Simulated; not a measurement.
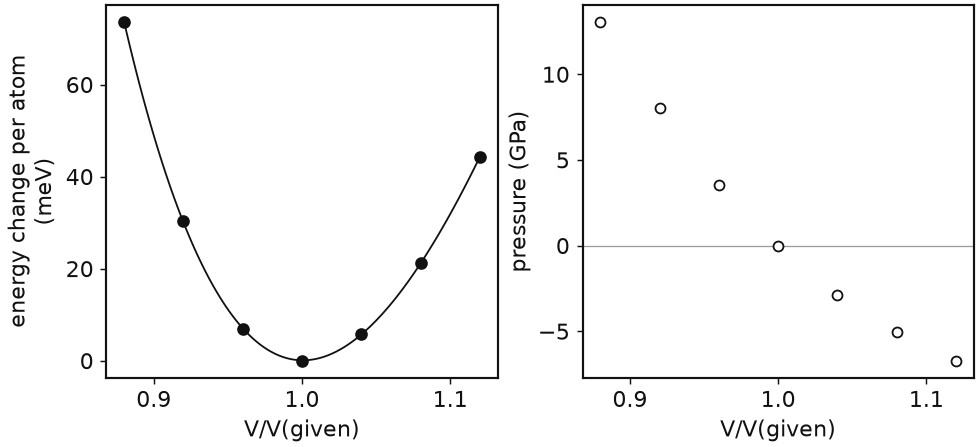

The figure shows the energy change per atom and pressure against V/V(given) for Cr, space group Fd-3m (No. 227).

Structure:
```
CELL_PARAMETERS angstrom
0.00000 2.50541 2.50541
2.50541 0.00000 2.50541
2.50541 2.50541 0.00000
ATOMIC_POSITIONS crystal
Cr 0.12500 0.12500 0.12500
Cr 0.87500 0.87500 0.87500
```

Computed with an electronic-structure code: plane-wave DFT, scalar-relativistic PAW made under PBE with cores redone for the functional, no dispersion; the given relaxed cell is scaled uniformly, energy at zero smearing counts from the unscaled cell, pressure at the given Fermi-Dirac smearing is positive in compression. Level: LDA, spin-polarised. The state reached is antiferromagnetic.

- wave cutoff: 420 eV
- smearing width: 0.05 eV
- k mesh: 12×12×12

V(given) is 15.73 Å³/atom.

Question: What equilibrium volume and bulk modulus follow from the curve?

Answer: A third-order Birch–Murnaghan fit gives V0 = 15.74 Å³/atom, B0 = 79.4 GPa and B′ = 5.1.

Question: How does the pressure vary with V/V(given)?

Answer: It falls from 13.06 GPa at V/V(given) 0.88 to −6.72 GPa at 1.12, and changes sign near 1.00.

Limits of the calculation: search for a lower magnetic state is off.

Run times: 7 timed runs behind this (inputs of 2 atoms) took 5.9 to 16 s of wall time each (median 7.6 s), on 2 threads of Arm Neoverse V1. The hosts were shared, so the times are rough. The program was a development build.
